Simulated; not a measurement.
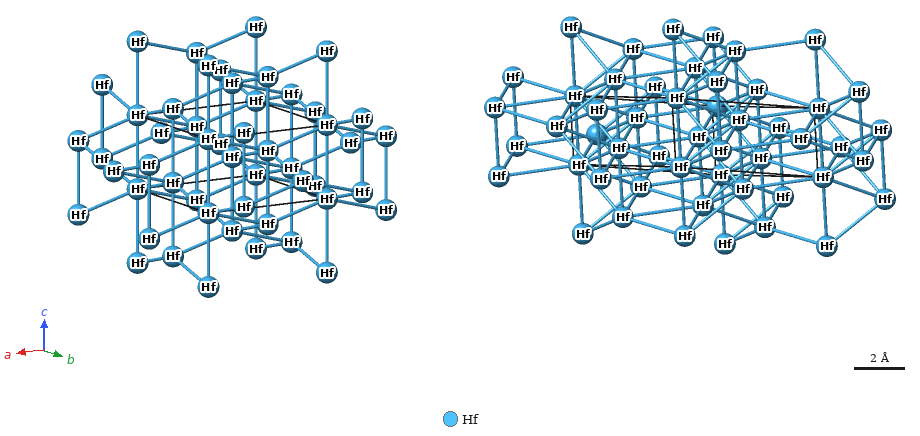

Two geometries of a crystal of Hf (a generated structure, set up in I4_1/amd), drawn at one scale. One is the start of a relaxation, the other its converged end. A ball-and-stick model of the conventional cell (2 times the calculation's cell), seen from a free direction. Lengths and directions refer to the drawn axes.

Level of theory: DFT, r2SCAN, plane waves (500 eV) with PAW, scalar-relativistic. Settings: plane-wave cutoff 500 eV; k-point mesh 12 × 12 × 8; occupations fermi dirac; smearing width 0.1 eV; no spin polarisation; cell and atoms relaxed; force threshold 0.01 eV/Å; at most 60 steps.

> Which geometry has the lower energy?

The right one is the relaxed one. Phase: beta-Sn type. The largest moves relative to the cell, 0.21 Å, are those of Hf atoms. The drawn cell changes as follows: a = b 5.563 → 6.120 Å (+10.0 %), c 3.037 → 3.030 Å (−0.2 %), α 90.0° → 75.7°, β 90.0° → 75.7°, γ 90.0° → 112.0°; the volume changes by +0.4 %. Near-neighbour distances that change, for instance: Hf–Hf 4.217 → 3.071 Å, Hf–Hf 3.595 → 3.026 Å, Hf–Hf 2.883 → 3.326 Å, Hf–Hf 2.883 → 3.025 Å. New near contacts form: Hf–Hf (4.22 → 3.07 Å). Bond angles that change, for instance: Hf–Hf–Hf 94.0° → 112.8°, Hf–Hf–Hf 105.3° → 90.0°, Hf–Hf–Hf 74.7° → 90.0°. The space group (tolerance 0.01 Å) goes from I4_1/amd (No. 141) to Cmcm (No. 63). Over 15 accepted moves (18 points after the start) the energy falls by 492 meV per atom. Pressure: −2.34 GPa at the start and −0.01 GPa at the end. The line search rejected the trial step at point 1 of the run, counted from 0. The SCF was repeated twice at an unchanged geometry on a basis and grid sized afresh for the cell, which shifted the energy by 4.2 meV per atom at most.

The r2SCAN relaxation behind this (2 atoms in its input) took 25 min of wall time on one thread of Intel Xeon Platinum 8259CL (Skylake/Cascade Lake). The command was `dft run input.yaml --threads 1 --pin off --max-ram 3584MiB --backend cpu --events-out ev --progress --plain --runs-dir out`. The host was shared, so the time is rough. The program was a development build.
